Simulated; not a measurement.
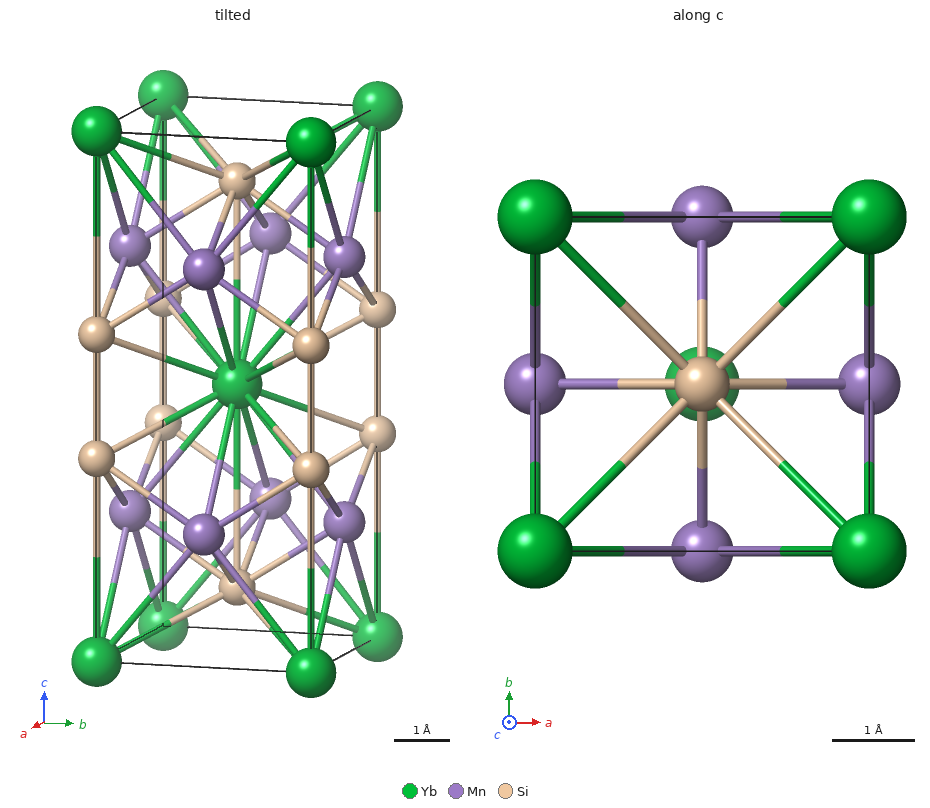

View slightly off an axis and along the c axis, drawn as a ball-and-stick model. The conventional unit cell is drawn as a box. Cell: a = 4.09 Å, b = 4.09 Å, c = 9.80 Å, α = 90.00°, β = 90.00°, γ = 90.00°.

What is drawn is a generated cell, made by putting these elements into a known structure type (the compound may or may not exist in this form); it hasn't been relaxed. It was the input of a calculation with the program.

In words:

Answer. Its composition is YbMn$_{2}$Si$_{2}$. Its lattice is body-centred tetragonal, its space group I4/mmm (No. 139). The structure is of the kind named ThCr₂Si₂ type. With Z = 2, the cell contains 2 Yb, 4 Mn, 4 Si. Around each Yb lie ten Si and eight Mn (about 3.1 to 3.8 Å to Si, 3.2 Å to Mn). Each Si has five Yb, four Mn and one Si (about 3.1 to 3.8 Å to Yb, 2.4 Å to Mn, 2.3 Å to Si). Some metal-metal contacts may not be counted. The bonds build a three-dimensional framework.

Level of theory and settings: DFT, PAW plane waves, PBE, plane waves up to 420 eV, k-points about 0.36 Å⁻¹ apart, Fermi-Dirac smearing of 0.1 eV, collinear spins.

Which atoms carry magnetic moments in this run, and how do they order?

Answer. The state reached is antiferromagnetic. Sizes: Mn 2.5 μB; net moment 0.0 μB in the run's cell of 10 atoms.

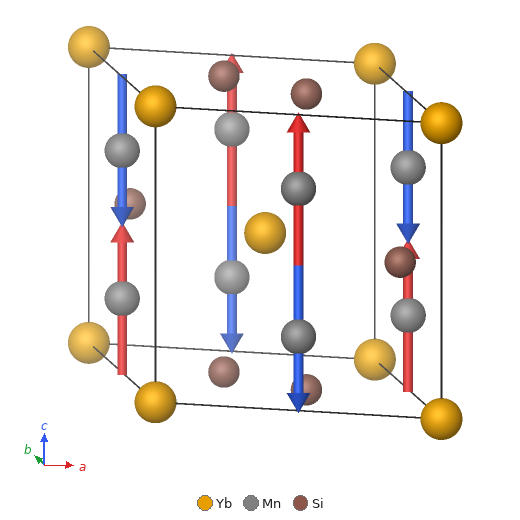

Site moments above 0.25 μB as arrows, small induced ones on non-metal atoms left out (red along the largest or up, blue against, purple across). The run's cell of 10 atoms is drawn in a reduced setting, so axes and origin can differ from the first picture.

Classify it as metallic or gapped, with the value.

Answer. No gap: in this calculation bands cross the Fermi level.

What net charge does each kind of atom have (Bader)?

Answer. Yb +1.39 e; Mn +0.12 e; Si -0.82 e.

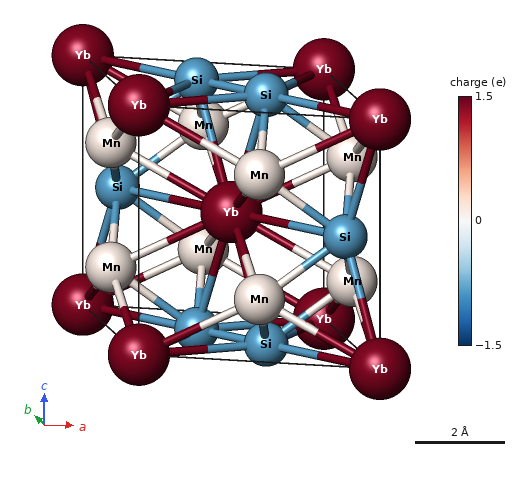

The atoms coloured by those charges. The run's cell of 10 atoms is drawn in a reduced setting, so axes and origin can differ from the first picture.

Is the structure relaxed at this level of theory?

Answer. No. The largest force is 0.97 eV/Å, on Si. The pressure is -1.0 GPa. The stress isn't hydrostatic: its largest component is 7.2 GPa in size.

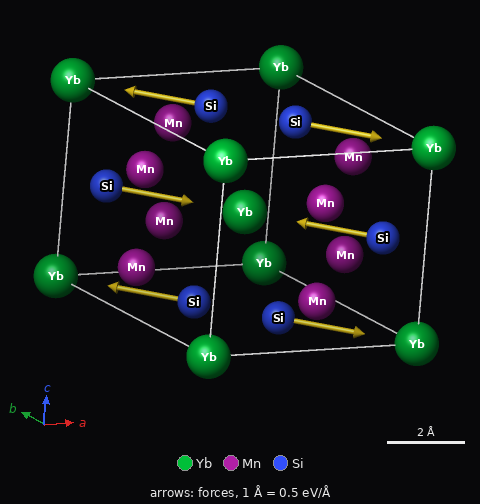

The forces as arrows. The run's cell of 10 atoms is drawn in a reduced setting, so axes and origin can differ from the first picture.

Time and hardware: the run behind this (10 atoms in its input) took 2.8 min (wall time) on 2 threads (processor not recorded). The program was a development build.
